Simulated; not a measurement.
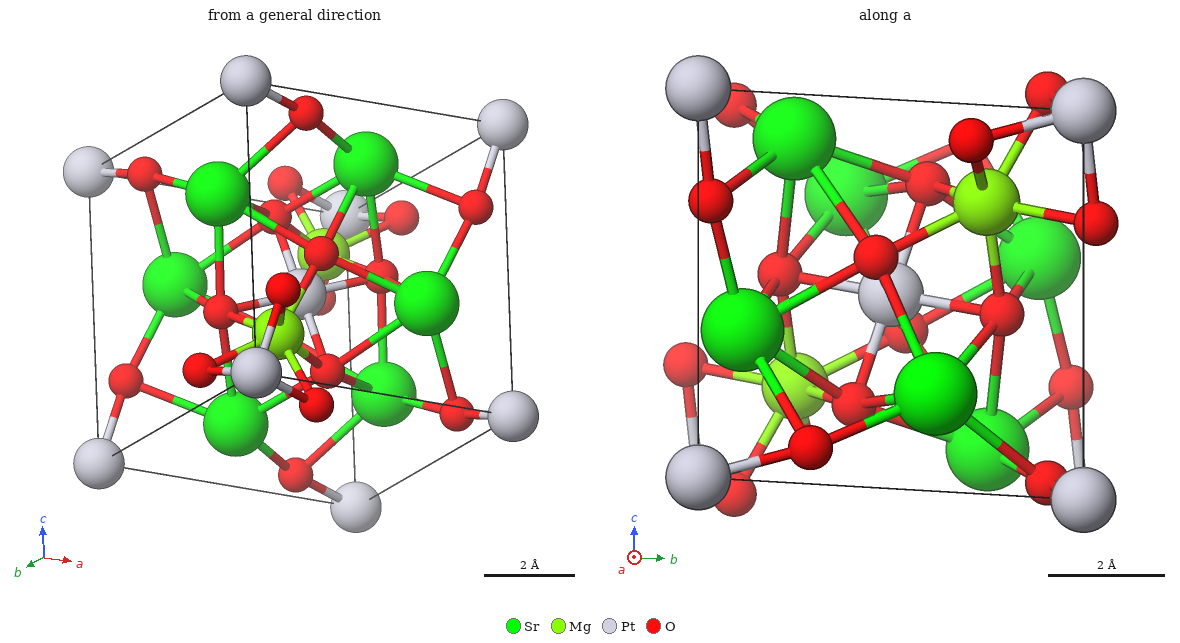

Drawn in the ball-and-stick manner and seen from a general direction and along the a axis. One conventional unit cell is framed, with atoms on its boundary repeated.

The box has a = 6.63 Å, b = 6.69 Å, c = 6.75 Å, α = 93.29°, β = 92.29°, γ = 91.27°.

Pairs joined by sticks: Mg–O up to 2.69 Å, O–Pt up to 2.57 Å, O–Sr up to 3.10 Å (cut-off distances).

What is the formula unit?

Answer. Sr₃MgPtO₆. The cell holds 6 Sr, 2 Mg, 2 Pt, 12 O, counting shared atoms by their share.

How many neighbours does Pt have, and of what kind?

Answer. Six O in a distorted octahedral arrangement at about 2.0 Å.

Does the bonding give isolated units, chains, sheets or a framework?

Answer. With all bonds counted the structure is a three-dimensional framework. Leaving out the bonds to Sr, what remains is MgPtO6 chains along [111].

The initial geometry was a measured structure from the Crystallography Open Database. The cell was then strained or its atoms displaced on purpose. The atoms were relaxed in a fixed cell with DFT, PBE, plane-wave PAW, scalar-relativistic.

Cost: the run behind this (22 atoms in its input) took 3.4 min of wall time on one thread of Arm Neoverse V1. Command: `dft run input.yaml --threads 1 --pin off --max-ram 3072MiB --backend cpu --events-out ev --progress --plain --runs-dir out`. The host was shared, so the time is rough. The program was a development build.
